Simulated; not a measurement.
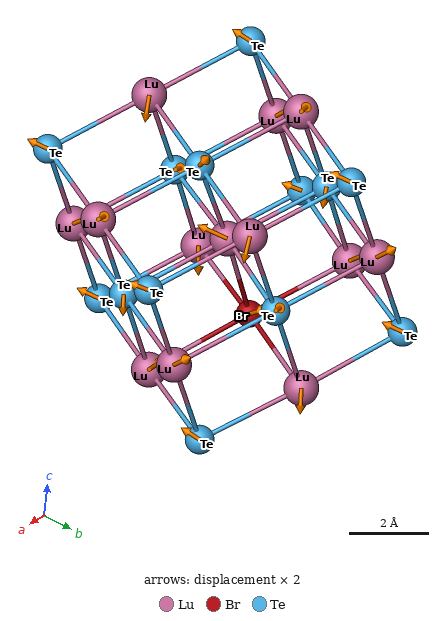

A relaxation of a defect cell of composition Lu$_{16}$Te$_{15}$Br. The starting structure is drawn; orange arrows show the displacements, magnified 2 times.

Style: ball-and-stick. Shown: the atoms within 5.8 Å of the atom that moves most (axes of the cell of the calculation), slightly off an axis.

Atoms near the defect were shaken at random by about 0.05 Å in each direction, so part of the fall in energy undoes that.

These are results of an electronic-structure code, DFT PBEsol, scalar-relativistic, plane waves, PAW, not measurements. Settings: plane-wave cutoff 420 eV; k-point mesh 3 × 3 × 3; occupations gaussian; smearing width 0.05 eV; no spin polarisation; atoms relaxed in a fixed cell; force threshold 0.03 eV/Å; at most 40 steps.

Describe the change and its energy.

Answer. The energy falls by 1.359 eV per cell of the calculation in 10 accepted moves (13 points after the start). The largest force component goes from 0.39 to 0.025 eV/Å. The line search rejected the trial steps at points 1, 6 of the run, counted from 0. 1 step only repeated the SCF at the same geometry. The largest moves, 0.43 Å, are those of Lu atoms. Largest moves by element: Lu 0.43 Å, Br 0.37 Å, Te 0.32 Å. The cell stays as it was. Near-neighbour distances that change, for instance: Lu–Lu 4.201 → 3.531 Å, Lu–Lu 4.209 → 3.561 Å, Lu–Lu 4.140 → 3.511 Å, Lu–Lu 4.208 → 3.593 Å. Among the angles between lasting bonds that change: Lu–Te–Lu 180.0° → 157.4°, Lu–Te–Lu 179.6° → 158.2°, Lu–Te–Lu 179.1° → 158.4°.

Limits of the set-up: the cell has an odd number of electrons but was run without spin polarisation.

The PBEsol relaxation behind this (32 atoms in its input) needed 18 min on 8 threads of AMD EPYC 9R45 (Zen 5), with a peak memory of 9.8 GiB. Command: `dft run input.yaml --threads 8 --pin off --max-ram 14336MiB --backend cpu --events-out ev --progress --plain --runs-dir out`. The host was shared, and the program was a development build.
